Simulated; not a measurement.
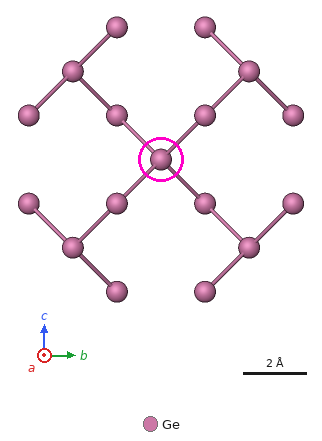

Perfect Ge. The picture is a ball-and-stick view of the atoms within 5.4 Å of one point, in a slice 3.4 Å thick across the line of sight, seen along the a axis.

Computed with DFT, PBEsol, PAW, plane waves. Set-up: plane-wave cutoff 420 eV; k-point mesh 1 × 1 × 1; mesh shifted by (0.25, 0.25, 0.25); collinear spin. Fermi-Dirac smearing of 0.01 eV. A uniform background neutralises the charged cell. The axes drawn are those of the host's conventional cell.

A germanium atom is replaced by nickel at the ringed place, in charge state +1. The supercell has 64 sites, and the atoms are relaxed at the host's cell.

Predict the relaxed surroundings of the defect.

Answer. In the host the Ge atom has 4 Ge at 2.46 Å; the Ni atom ends with 4 Ge at 2.24 to 2.27 Å. Of the host's atoms, a germanium atom moves furthest from its site, by 0.22 Å. The Ni atom itself moves about 0.06 Å from where it was put, the exact value depending on how a shift of the host is counted. The cell's net moment is 0.77 μB.

The relaxed defect, seen from the same direction:

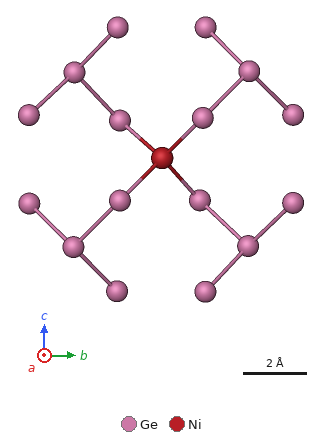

Limits of the set-up: the cell is charged, on a uniform background, and energies carry no finite-size correction.

Cost: the PBEsol relaxation behind this (64 atoms in its input) took 27 s (wall time) on one NVIDIA GB300 GPU, with 8 threads of Arm Neoverse V2. Launch command: `dft run in.yaml --threads 8 --pin off --max-ram 118750MiB --runs-dir r --events-out ev --progress --plain --backend cuda --devices 0,`. The machine was shared, so the time is rough. The program was a development build.
